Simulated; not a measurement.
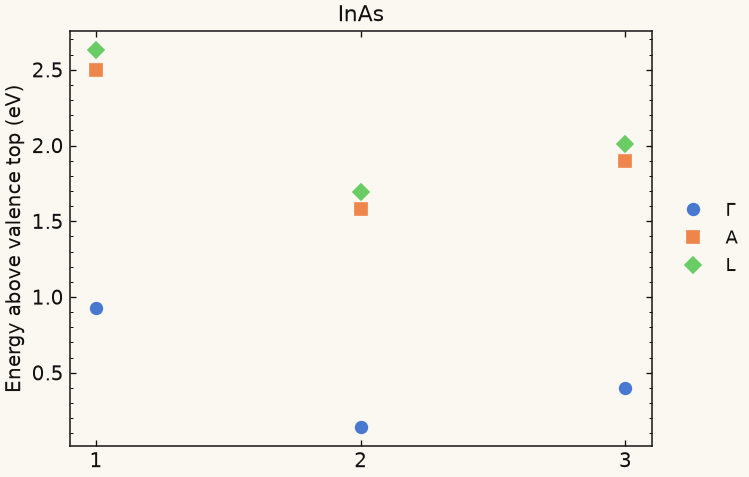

Lowest conduction level at each named k point, counted from the valence-band top at Γ, by several methods on one cell of wurtzite InAs, space group P6_3mc (No. 186), 4 atoms in the cell, relaxed with r2SCAN; a = 4.312 Å, c = 7.079 Å (hexagonal axes). All runs are without spin-orbit coupling and carry no moments.

**Which column is which method? They are r2SCAN, PBE0 and HSE06.**

1 is PBE0; 2 is r2SCAN; 3 is HSE06.

```csv
method,program,Γ (eV),A (eV),L (eV)
r2SCAN,unnamed code,0.14,1.58,1.69
HSE06,unnamed code,0.40,1.90,2.01
PBE0,unnamed code,0.93,2.50,2.63
```

**Does HSE06 shift these levels rigidly from r2SCAN?**

The shifts are +0.26 eV at Γ, +0.32 eV at A and +0.32 eV at L, and at points that aren't plotted +0.32 eV (M), +0.33 eV (K) and +0.33 eV (H): over the named points that both runs hold, a spread of 0.07 eV on a mean of 0.31 eV, so one shift describes them only roughly.

Settings. r2SCAN: built-in PAW set, 12×12×4 k mesh, 500 eV cutoff, Fermi-Dirac smearing of 0.02 eV. HSE06: built-in PAW set, 6×6×4 k mesh, 420 eV cutoff, Fermi-Dirac smearing of 0.02 eV. PBE0: built-in PAW set, 6×6×4 k mesh, 420 eV cutoff, fixed occupations.

These are three of the 4 methods that were run on this cell. Spin-orbit coupling is left out, which matters for In and As. The PAW data sets were made with another functional. The usual form of InAs is zincblende. LDA, GGA and most meta-GGA functionals understate gaps.

Wall times with 4 atoms in the input: r2SCAN single point, 30 s on 4 threads of AMD EPYC (Zen 3); PBE0 single point, 4.1 min on 2 threads of Arm Neoverse V1; HSE06 single point, 5.5 min on 4 threads of AMD EPYC (Zen 3). Launch command of the longest: `dft run input.yaml --threads 4 --pin off --max-ram 4608MiB --backend cpu --events-out ev --progress --plain --runs-dir out`. This isn't a like-for-like benchmark. The hosts were shared, and the program was a development build.
